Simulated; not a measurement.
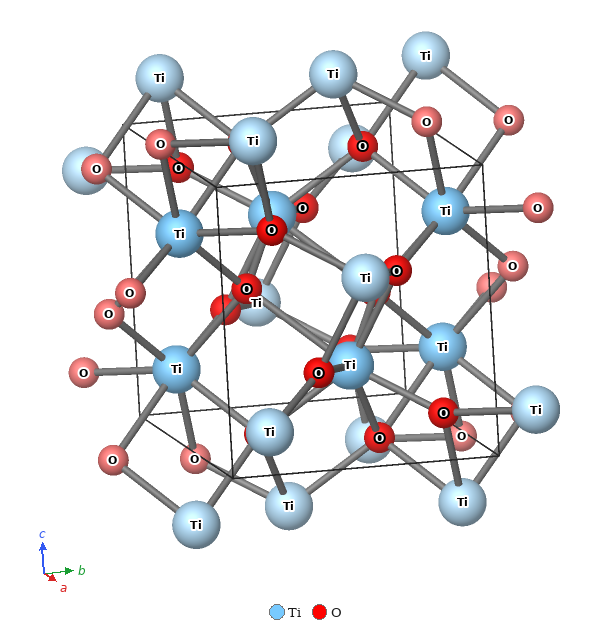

Drawn in the ball-and-stick manner and seen slightly off an axis. The conventional unit cell is drawn as a box. Every bond is drawn to its end, so some atoms lie outside the box, in fainter colours.

TiO2, space group P2_1/c (No. 14), a = 4.803 Å, b = 4.867 Å, c = 5.040 Å, α = 90.00°, β = 99.87°, γ = 90.00°. The structure was taken from a structure type filled with these elements by a generator (whether the compound takes this form wasn't checked). Earlier steps of the study may have refined or changed the cell and positions. A calculation with the program used it as input.

This one geometry was computed with an electronic-structure code (DFT, plane waves, PAW) at four levels of theory: HSE06, PBE, PBE0 and r2SCAN. It was relaxed beforehand with r2SCAN.

Q: Which level gives the highest pressure at this volume, and what does that say about its equilibrium volume?

A: Highest: PBE (5.6 GPa), which points to the largest equilibrium volume. Lowest, with the smallest volume: HSE06 (-3.4 GPa) and PBE0 (-3.5 GPa). Levels within 0.5 GPa of each other can't be told apart.

Q: How does the band gap change with the level of theory?

A: PBE: a gap of 2.33 eV, indirect; r2SCAN: a gap of 2.70 eV, indirect; HSE06: a gap of 3.84 eV, indirect; PBE0: a gap of 4.59 eV, indirect.

Q: Collect the results in a table.

A:
| level | cutoff (eV) | k-mesh of the run's cell | gap (eV) | pressure (GPa) |
| --- | --- | --- | --- | --- |
| HSE06 | 420 | 4×4×4 | 3.84 | -3.4 |
| PBE | 420 | 6×6×6 | 2.33 | 5.6 |
| PBE0 | 420 | 4×4×4 | 4.59 | -3.5 |
| r2SCAN | 500 | 6×6×6 | 2.70 | 0.0 |

Gaps are taken on the k-mesh, the band path or extra points of each run.

Wall-clock times with 12 atoms in the input: r2SCAN single point, 14 s; PBE band structure, 28 s; HSE06 single point, 2.5 min; PBE0 single point, 4.7 min. They ran on one NVIDIA H100 GPU, with 2 threads of AMD EPYC 7R13 (Zen 3). This isn't a like-for-like benchmark. The hosts were shared, so the times are rough. The program was a development build.
